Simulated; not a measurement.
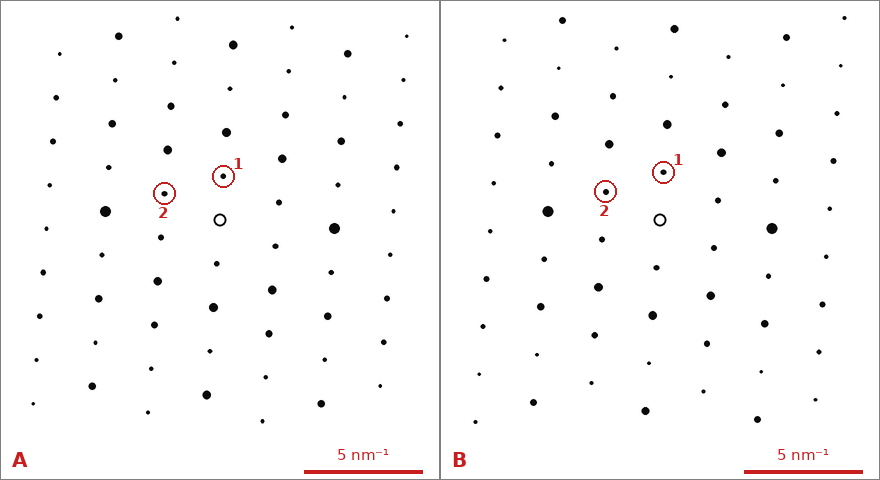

Kinematic electron diffraction patterns (200 kV, B = 0.5 Å², same scale) along [101] of the run's own cell, for the start and the end of one relaxation of LaSi2Ru2 with the program, DFT PBEsol, scalar-relativistic, plane waves, PAW. k mesh 10×10×10. The start is a known structure type, and the relaxation ends in the nearest stationary point of its symmetry, not necessarily the ground state. Spot 1 is -1 -1 1 and spot 2 is 0 -1 0 in both.

Start structure:

```yaml
crystal:
  lattice:
    - [-2.05276, 2.05276, 5.37580]
    - [2.05276, -2.05276, 5.37580]
    - [2.05276, 2.05276, -5.37580]
  atoms:
    - { symbol: La, position: [0.00000, 0.00000, 0.00000] }
    - { symbol: Ru, position: [0.75000, 0.25000, 0.50000] }
    - { symbol: Ru, position: [0.25000, 0.75000, 0.50000] }
    - { symbol: Si, position: [0.37400, 0.37400, 0.00000] }
    - { symbol: Si, position: [0.62600, 0.62600, 0.00000] }
```

> Which pattern belongs to the start structure, and which to the relaxed one?

A is the start: its cell gives d(1) = 5.376 Å, d(2) = 3.835 Å and an angle of 69.1°. B is the relaxed structure, with d(1) = 4.927 Å (-8.3 %), d(2) = 3.861 Å (+0.7 %) and 66.9°.

> Summarise the relaxation behind the change.

The volume changed by -4.2 % to 17.36 Å³ an atom; with the mean shift removed, the atoms moved by up to 0.12 Å relative to the cell; the space group stayed I4/mmm (No. 139); the free energy fell by 100 meV an atom. Relaxed cell: a = 5.752 Å, b = 5.752 Å, c = 5.752 Å, α = 137.20°, β = 137.20°, γ = 62.12°.

Timing: the PBEsol cell relaxation behind this (5 atoms in its input) took 64 s (wall time) on 4 threads of Arm Neoverse N1, with a peak memory of 0.6 GiB. The command was `dft run input.yaml --threads 4 --pin off --max-ram 8192MiB --backend cpu --events-out ev --progress --plain --runs-dir out`. The host was shared, so the time is rough. The program was a development build.
